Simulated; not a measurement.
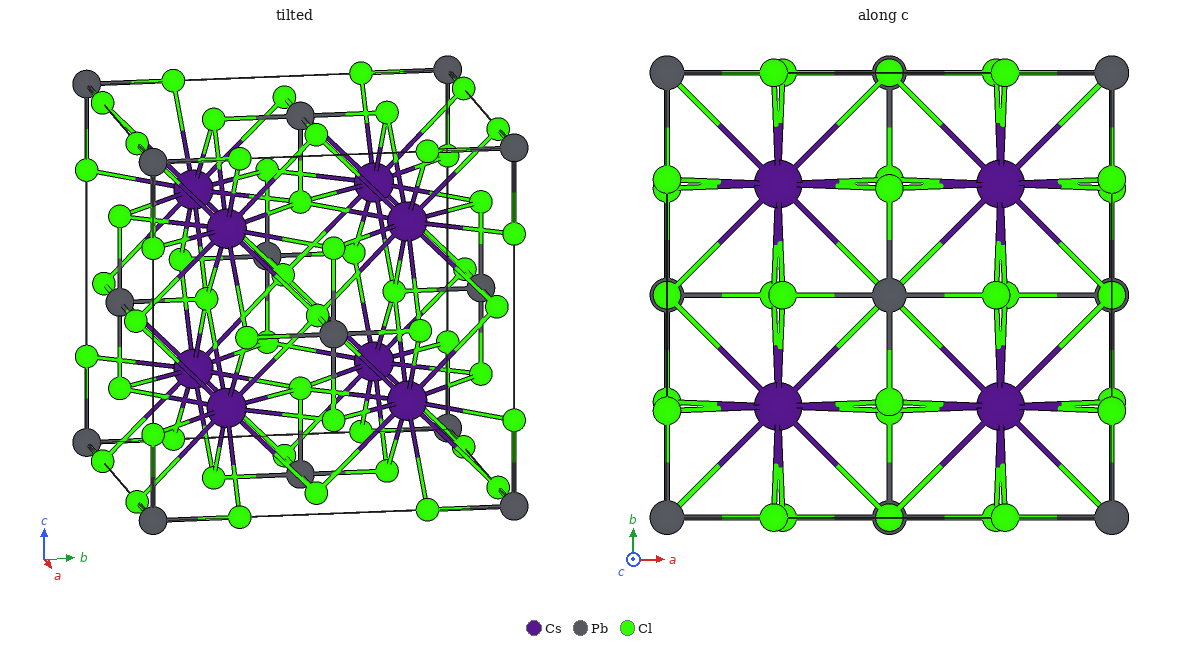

We look at a ball-and-stick model of the crystal slightly off an axis and along the c axis. The wireframe shows the conventional unit cell. Cell: a = 10.05 Å, b = 10.05 Å, c = 10.05 Å, α = 90.00°, β = 90.00°, γ = 90.00°.

The geometry is that of a generated cell, made by putting these elements into a known structure type (the compound may or may not exist in this form), without relaxation. It was run through an electronic-structure code as a DFT input.

What can be read from this drawing?

Answer. The material is Cs2PbCl6. Its lattice is face-centred cubic, its space group Fm-3m (No. 225). With Z = 4, the cell contains 8 Cs, 4 Pb, 24 Cl. The Cs atoms are each bonded to twelve Cl in a cuboctahedral arrangement at about 3.6 Å. Pb bonds to six Cl in an octahedral arrangement at about 2.4 Å. The coordination shell of Cl holds four Cs and one Pb in a distorted square pyramidal arrangement (about 3.6 Å to Cs, 2.4 Å to Pb). With all bonds counted the structure is a three-dimensional framework. Leaving out the bonds to Cs, what remains is separate PbCl6 groups.

Setup: unnamed code, DFT, PAW plane waves, r2SCAN; a plane-wave cutoff of 500 eV, k-points about 0.22 Å⁻¹ apart, Fermi-Dirac smearing of 0.021 eV, no spin polarisation.

Predict the gap.

Answer. A semiconductor at this level, with a gap of 2.57 eV on the k-mesh.

State the Bader charges by element.

Answer. Cs +0.87 e; Pb +1.85 e; Cl -0.60 e.

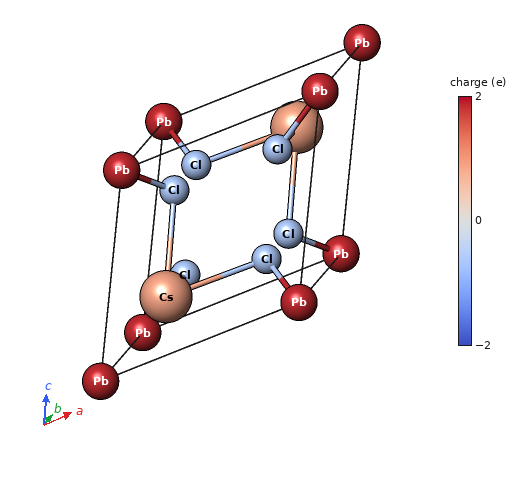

The atoms coloured by those charges. The run's cell of 9 atoms is drawn, so axes and origin can differ from the first picture.

Does this geometry sit at a stationary point of the energy?

Answer. No. The largest force is 1.59 eV/Å, on Cl. The pressure is 6.9 GPa, so the cell would expand.

Time and hardware: the run behind this (9 atoms in its input) took 1.8 min of wall time on one thread (processor not recorded). The program was a development build.
